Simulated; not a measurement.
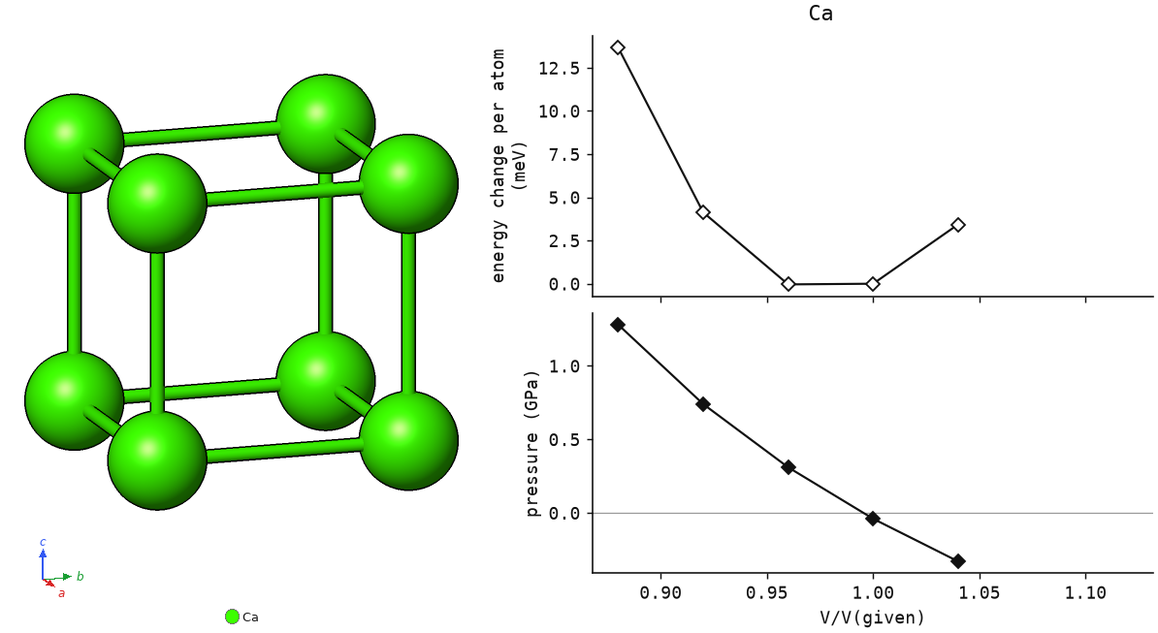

The plot gives the computed energy change per atom and pressure against V/V(given) for Ca, space group Pm-3m (No. 221). The conventional cell is drawn beside the plot.

The given structure:
```cif
data_structure
_symmetry_space_group_name_H-M 'P 1'
_symmetry_Int_Tables_number 1
_cell_length_a 3.5713
_cell_length_b 3.5713
_cell_length_c 3.5713
_cell_angle_alpha 90.000
_cell_angle_beta 90.000
_cell_angle_gamma 90.000
_cell_volume 45.55
loop_
_atom_site_label
_atom_site_type_symbol
_atom_site_fract_x
_atom_site_fract_y
_atom_site_fract_z
_atom_site_occupancy
Ca1 Ca 0.00000 0.00000 0.00000 1
```

Method: plane-wave DFT, scalar-relativistic PAW made under PBE with cores redone for the functional, no dispersion; the given relaxed cell is scaled uniformly, energy at zero smearing counts from the unscaled cell, pressure at the given Fermi-Dirac smearing is positive in compression. Level: BLYP, no spin polarisation.

```
       setting     value
   wave cutoff    420 eV
smearing width    0.1 eV
        k mesh  10×10×10
```

V(given) is 45.55 Å³/atom.

The points at V/V(given) 1.08 and 1.12 are left out of the plot. What values does the calculation give there?

```
V/V(given)  energy change per atom (meV)  pressure (GPa)
      1.08                          9.70           -0.57
      1.12                         18.44           -0.77
```

Timing: 7 timed runs behind this (BLYP equation of state) took 0.36 to 0.61 s of wall time each (median 0.42 s), on 2 threads of Intel Xeon 6975P-C (Granite Rapids). The hosts were shared, and the program was a development build.
